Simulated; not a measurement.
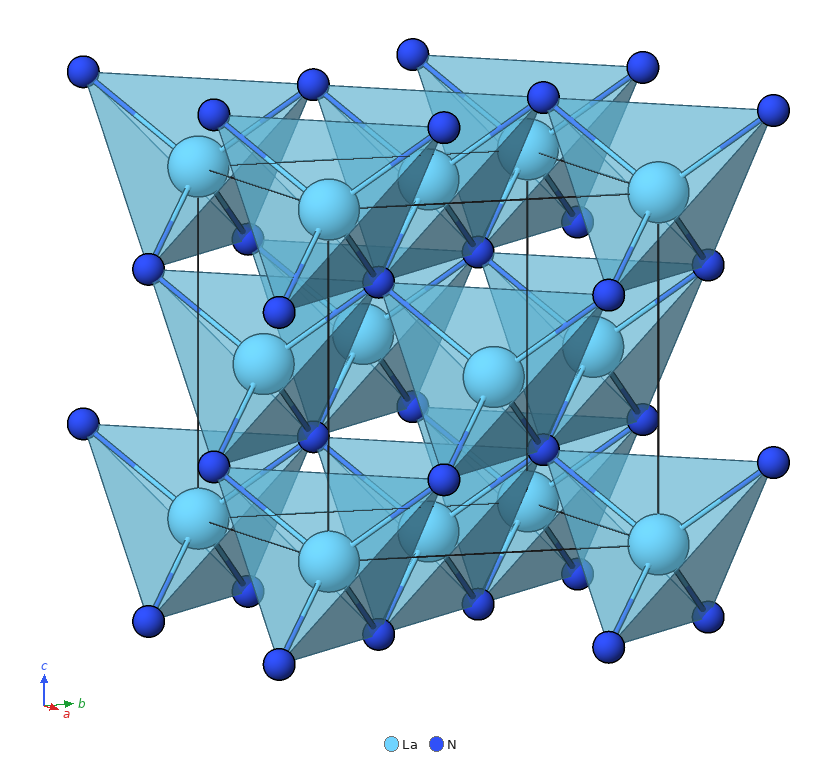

Polyhedral drawing of the structure, looking slightly off an axis. The drawn cell (a repeat of the simulation cell) is drawn as a box. A few atoms beyond the faces are included.

LaN, a = 5.605 Å, b = 5.605 Å, c = 5.605 Å, α = 90.00°, β = 90.00°, γ = 90.31°. Strictly the space group is Imm2 (No. 44, within 0.01 Å). It is a distorted form of a face-centred cubic structure, space group F-43m (No. 216) within 0.25 Å: zinc blende (sphalerite type). The structure comes from a structure type filled with these elements by a generator (whether the compound takes this form wasn't checked). The cell was then strained or its atoms displaced on purpose. It was the input of a calculation with the program.

This one geometry was computed with an electronic-structure code (DFT, plane waves, PAW) at three levels of theory: r2SCAN, PBE and HSE06. It was relaxed with r2SCAN and then strained.

How does the band gap change with the level of theory?

Answer. PBE: a gap of 1.17 eV, indirect; r2SCAN: a gap of 1.51 eV, indirect; HSE06: a gap of 2.17 eV, indirect.

Collect the results in a table.

Answer.
| level | cutoff (eV) | k-mesh of the run's cell | gap (eV) | pressure (GPa) |
| --- | --- | --- | --- | --- |
| r2SCAN | 500 | 8×8×8 | 1.51 | 0.0 |
| PBE | 420 | 8×8×8 | 1.17 | 0.4 |
| HSE06 | 420 | 6×6×6 | 2.17 | -0.6 |

Gaps are taken on the k-mesh, the band path or extra points of each run.

Wall time of the runs with 2 atoms in the input: PBE single point, 1.7 s; r2SCAN single point, 4.1 s; HSE06 single point, 46 s. They ran on 4 threads (processor not recorded). The times give a sense of scale, and aren't a controlled comparison. The program was a development build.
